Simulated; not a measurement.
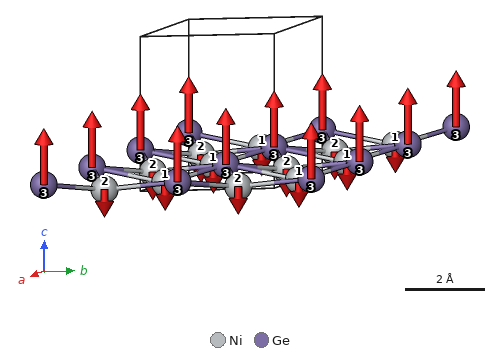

A relaxation of solid Ni₂Ge (a generated structure, set up in P6mm) (coarse preliminary run). The starting structure is drawn; red arrows show the displacements (the part carried along by the change of the cell is left out), 2 times their true length.

A ball-and-stick model of the cell of the calculation, repeated 3 × 2 × 1 with one cell outlined, seen slightly off an axis.

All numbers below come from an electronic-structure code, DFT PBE, scalar-relativistic, plane waves, PAW. Settings: plane-wave cutoff 420 eV; k-point mesh 6 × 6 × 4; occupations gaussian; smearing width 0.1 eV; collinear spin; cell and atoms relaxed; force threshold 0.04 eV/Å; at most 70 steps.

**Atoms of which element are displaced furthest, and by how much?**

Germanium: up to 0.73 Å, against 0.37 Å for nickel.

**What happened in the run?**

The largest move relative to the cell is that of Ge3, 0.73 Å along +c. By element the largest moves are Ge 0.73 Å, Ni 0.37 Å. Cell: a = b 3.440 → 4.078 Å (+18.5 %), c 3.964 → 2.571 Å (−35.1 %). Volume −8.9 %. Among the contacts that change: Ni1–Ge3 4.175 → 2.683 Å, Ni1–Ni1 3.964 → 2.571 Å, Ge3–Ge3 3.964 → 2.571 Å, Ni1–Ge3 (another image) 2.008 → 2.682 Å. Bond angles that change, for instance: Ni1–Ge3–Ni2 163.3° → 122.7°, Ni2–Ni1–Ge3 171.6° → 151.4°, Ni1–Ge3–Ni1 117.9° → 99.0°. The space group (tolerance 0.01 Å) goes from P6mm (No. 183) to P6/mmm (No. 191). Over 19 accepted moves (21 points after the start) the energy falls by 2494 meV per atom. The largest force component goes from 3.6 to 0.00027 eV/Å. Pressure: 123.47 GPa at the start and 0.23 GPa at the end. At 2 points the geometry stayed and the basis and grid were re-selected for the new cell (energy shift of 31.3 meV per atom at most each time). The program noted that the starting moments weren't kept. The run may lie on a higher electronic state than the lowest, so the end point isn't shown to be the ground-state structure.

Limits of the set-up: the k-point mesh is coarse for a cell with partly filled bands.

Run time: the PBE cell relaxation behind this (3 atoms in its input) took 2.6 min of wall time on one thread of Intel Xeon 6975P-C (Granite Rapids), with a peak memory of 0.42 GiB. The command was `dft run input.yaml --threads 1 --pin off --max-ram 2560MiB --backend cpu --events-out ev --progress --plain --runs-dir out`. The host was shared, and the program was a development build.
